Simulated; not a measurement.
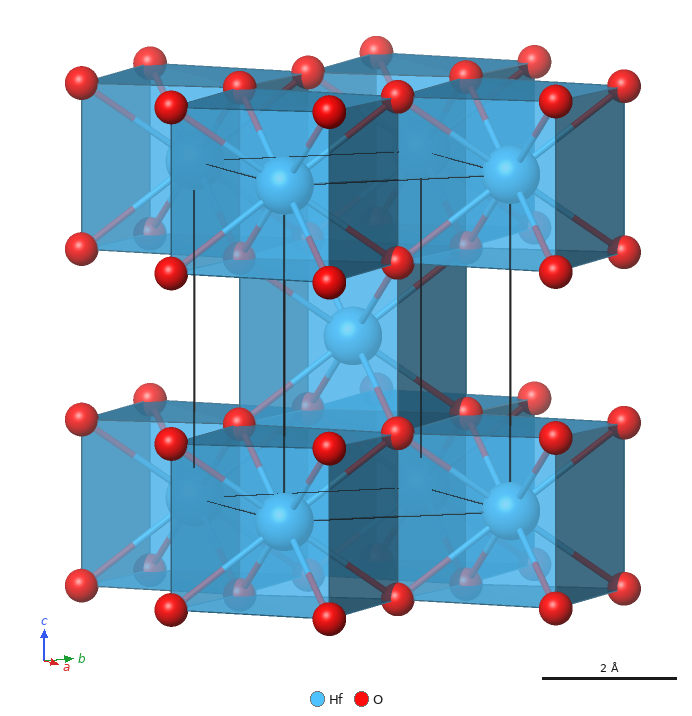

Polyhedral drawing of the structure, looking slightly off an axis. The parallelepiped is the conventional unit cell. Some neighbours outside the box are added.

HfO2, space group Immm (No. 71), a = 3.493 Å, b = 3.661 Å, c = 5.058 Å, α = 90.00°, β = 90.00°, γ = 90.00°. The initial geometry was a structure type filled with these elements by a generator (whether the compound takes this form wasn't checked). The cell was then strained or its atoms displaced on purpose. A calculation with the program used it as input.

This one geometry was computed with an electronic-structure code (DFT, plane waves, PAW) at three levels of theory: HSE06, PBE and r2SCAN. It was relaxed with r2SCAN and then strained.

Q: Which level gives the highest pressure at this volume, and what does that say about its equilibrium volume?

A: Highest: PBE (6.3 GPa), which points to the largest equilibrium volume. Lowest, with the smallest volume: HSE06 (0.0 GPa) and r2SCAN (0.3 GPa). Levels within 0.5 GPa of each other can't be told apart.

Q: How does the band gap change with the level of theory?

A: PBE: a gap of 3.80 eV, direct; r2SCAN: a gap of 4.31 eV, direct; HSE06: a gap of 5.41 eV, direct.

Q: Collect the results in a table.

A:
| level | cutoff (eV) | k-mesh of the run's cell | gap (eV) | pressure (GPa) |
| --- | --- | --- | --- | --- |
| HSE06 | 420 | 6×6×6 | 5.41 | 0.0 |
| PBE | 420 | 8×8×8 | 3.80 | 6.3 |
| r2SCAN | 500 | 8×8×8 | 4.31 | 0.3 |

Gaps are taken on the k-mesh, the band path or extra points of each run.

Wall-clock times with 3 atoms in the input: PBE single point, 6.1 s; r2SCAN single point, 13 s; HSE06 single point, 4.1 min. They ran on 4 threads (processor not recorded). Launch command: `dft run input.yaml --threads 4 --pin off --max-ram 3686MiB --backend cpu --events-out ev --progress --plain --runs-dir out`. The times give a sense of scale, and aren't a controlled comparison. The program was a development build.
